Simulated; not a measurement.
# ZnSe: what the fields show

The calculation's input:

```
crystal:
  lattice:
    - [4.0476206987, 0.0, 0.0]
    - [-2.0238103494, 3.50534235, 0.0]
    - [0.0, 0.0, 5.059257]
  atoms:
    - { symbol: Zn, position: [0.3333333333, 0.6666666667, 0.25] }
    - { symbol: Zn, position: [0.6666666667, 0.3333333333, 0.75] }
    - { symbol: Se, position: [0.6666666667, 0.3333333333, 0.25] }
    - { symbol: Se, position: [0.3333333333, 0.6666666667, 0.75] }
kpoints:
  mp_grid: { grid: [6, 6, 4] }
hamiltonian:
  xc: pbe
scf:
  occupations: { method: fermi_dirac, width: 0.02 }
relax:
  f_tol: 0.005
  cell: {}
output:
  write_density: true
  write_potential: true
  elf: true
  volumetric_format: npy
```

Run with:

```sh
dft run input.yaml --threads 2 --pin off --max-ram 2211MiB --backend cpu --events-out ev --progress --plain --runs-dir out
```

Below, planes, directions and counts refer to the conventional cell (a = 4.20 Å, b = 4.20 Å, c = 6.23 Å, α = 90.00°, β = 90.00°, γ = 120.00°).

The fields are those of the run's last geometry, not of the input's.

Space group P6₃/mmc; started from the h-MgO (five-fold) prototype, which need not be the ambient phase.

Theory: DFT, PBE, plane waves, PAW.

In a PAW calculation such maps are meaningful between the atoms, not at the nuclei.

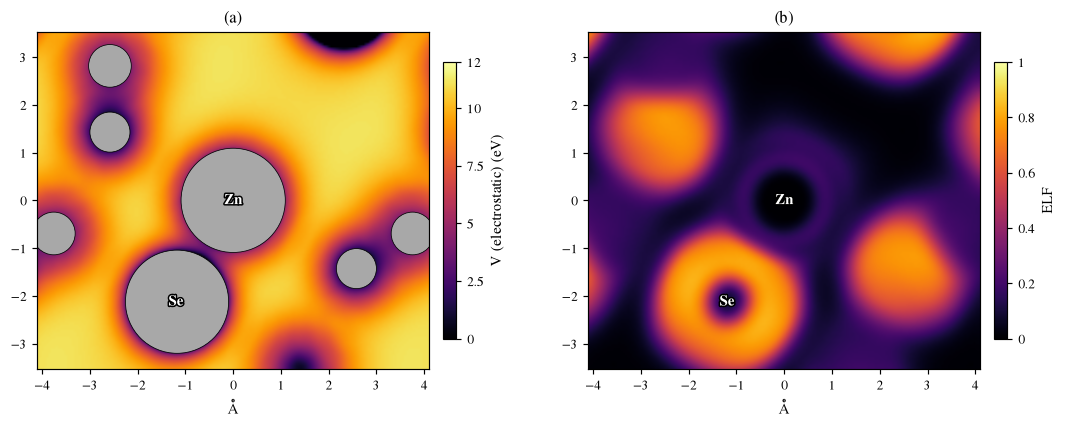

Figure 1. (a) electrostatic potential (local pseudopotential plus Hartree) felt by an electron; (b) electron localisation function on the (111) plane of the conventional cell. Grey discs cover the atomic cores in the potential map.

### Interpret the plot.

The section cuts through Zn and Se sites.
Zn–Se (2.43 Å): the ELF is about 0.60 at the midpoint.
The ELF also peaks beside Se, away from the bonds: lone-pair regions.
Outside the cores the potential energy rises away from the atoms and is highest about 2.5 Å from the nearest atoms; its zero is arbitrary.

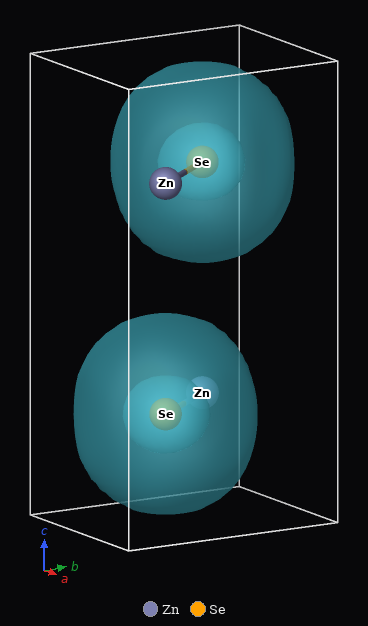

Figure 2. Isosurface of the ELF at 0.65 (cyan), seen slightly off an axis. Only the valence region is drawn (cores and ρ < 0.01 e/Å³ removed). Sticks mark near contacts.

### Where are the electrons localised?

The ELF exceeds this value in two regions wrapped around Se (the valence shell of each), counted in one cell of 4 atoms. Regions shared between cells count once.

Run time: the PBE relaxation behind this (4 atoms in its input) took 73 s on 2 threads of Intel Xeon at 2.5 GHz (Skylake/Cascade Lake), with a peak memory of 0.44 GiB. The host was shared with other jobs. The program was a development build.
